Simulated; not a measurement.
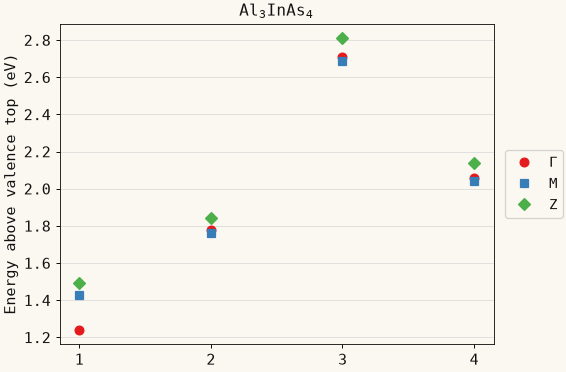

Lowest conduction level at each named k point, counted from the valence-band top at Γ, by several methods on one cell of Al₃InAs₄ (ordered alloy on zincblende lattice), space group P-4m2 (No. 115), 8 atoms in the cell, relaxed with r2SCAN; a = 4.087 Å, c = 11.571 Å (tetragonal axes). All runs are without spin-orbit coupling and carry no moments.

### Which column is which method? They are r2SCAN, PBE0, PBE and HSE06.

1 is PBE; 2 is r2SCAN; 3 is PBE0; 4 is HSE06.

```csv
method,program,Γ (eV),M (eV),Z (eV)
PBE,unnamed code,1.24,1.43,1.49
r2SCAN,unnamed code,1.78,1.76,1.84
HSE06,unnamed code,2.06,2.04,2.14
PBE0,unnamed code,2.71,2.69,2.81
```

### Does HSE06 shift these levels rigidly from PBE?

The shifts are +0.82 eV at Γ, +0.61 eV at M and +0.65 eV at Z, and at points that aren't plotted +0.76 eV (X), +0.79 eV (R) and +0.67 eV (A): over the named points that both runs hold, a spread of 0.21 eV on a mean of 0.72 eV, so one shift describes them only roughly.

Settings. PBE: built-in PAW set, 6×6×2 k mesh, 420 eV cutoff, Fermi-Dirac smearing of 0.02 eV. r2SCAN: built-in PAW set, 6×6×2 k mesh, 500 eV cutoff, fixed occupations. HSE06: built-in PAW set, 4×4×2 k mesh, 420 eV cutoff, fixed occupations. PBE0: built-in PAW set, 4×4×2 k mesh, 420 eV cutoff, fixed occupations.

Spin-orbit coupling is left out, which matters for In and As. The cell was built by a generator and needn't be a form met in nature. r2SCAN, HSE06 and PBE0: the PAW data sets were made with another functional. LDA, GGA and most meta-GGA functionals understate gaps. HSE06 and PBE0: the k mesh is thin for exact exchange.

Wall times with 8 atoms in the input: r2SCAN single point, 12 s; PBE band structure, 19 s; HSE06 single point, 2.1 min; PBE0 single point, 2.3 min. They ran on 4 threads of Arm Neoverse V1. Launch command: `dft run input.yaml --threads 4 --pin off --max-ram 6451MiB --backend cpu --events-out ev --progress --plain --runs-dir out`. Each time covers all that its run computed. The hosts were shared with other jobs. The program was a development build.
